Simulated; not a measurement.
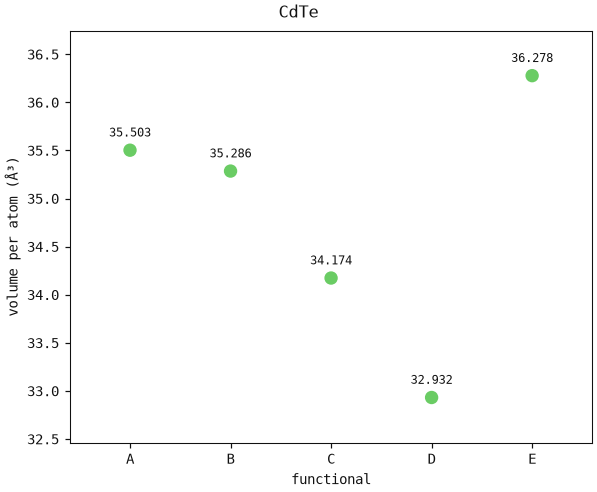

The figure shows the volume per atom by functional for CdTe. The labels are replaced by letters. In alphabetical order the cases are: HSE06; LDA; PBE; PBEsol; r2SCAN.

How it was computed, with an electronic-structure code: relaxed lattice of one prototype by several density functionals, zero stress, symmetry kept, spin-unpolarised plane waves.

prototype zincblende; atoms in cell 2; periodic directions 3.

Q: Which letter stands for which functional?

A: A: HSE06 (35.5 Å³); B: r2SCAN (35.3 Å³); C: PBEsol (34.2 Å³); D: LDA (32.9 Å³); E: PBE (36.3 Å³).

Timing: 5 timed runs behind this (inputs of 2 atoms) took 3.4 to 24 s of wall time each (median 3.9 s), on 4 threads of Arm Neoverse V2. The hosts were shared, and the program was a development build.
